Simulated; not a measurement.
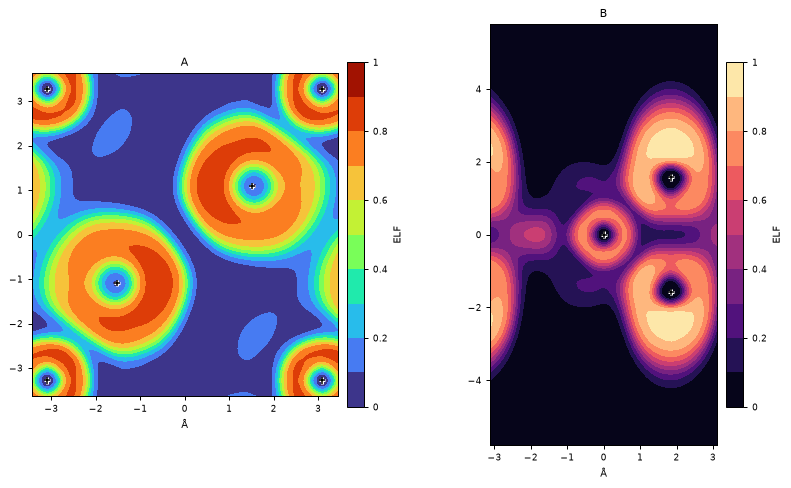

The electron localisation function of 2 systems, each on a plane through atoms (crosses mark nuclei in the plane).

Theory: DFT, PBE, plane waves, PAW.

System 1: ZrSe2, the (110) plane of the conventional cell. Space group P-3m1; started from the 1T (CdI2) bulk prototype, which need not be the ambient phase.

```yaml
crystal:
  lattice:
    - [3.78811, 0.00000, 0.00000]
    - [-1.89406, 3.28060, 0.00000]
    - [0.00000, 0.00000, 6.18006]
  atoms:
    - { symbol: Zr, position: [0.00000, 0.00000, 0.00000] }
    - { symbol: Se, position: [0.33333, 0.66667, 0.25381] }
    - { symbol: Se, position: [0.66667, 0.33333, 0.74619] }
```

System 2: WS2 (slab), the (110) plane of the calculation cell, a cut from vacuum to vacuum. Started from the 2H monolayer prototype, which need not be the ambient phase.

Which map belongs to which system?

Answer. Panel A is system 1, ZrSe2: the plane holds Zr and Se. Zr–Se (2.69 Å): the ELF is about 0.45 at the midpoint. Panel B is system 2, WS2: the plane holds W and S. W–S (2.42 Å): the ELF peaks at about 0.85 in the valence shell of S, 0.8 Å from its nucleus, and is about 0.50 at the midpoint.

Wall time of the runs with 3 atoms in the input: PBE single point, 9.9 s on 2 threads; PBE relaxation, 45 s on 4 threads. They ran on Arm Neoverse N1. Each time covers all that its run computed. The hosts were shared, so the times are rough. The program was a development build.
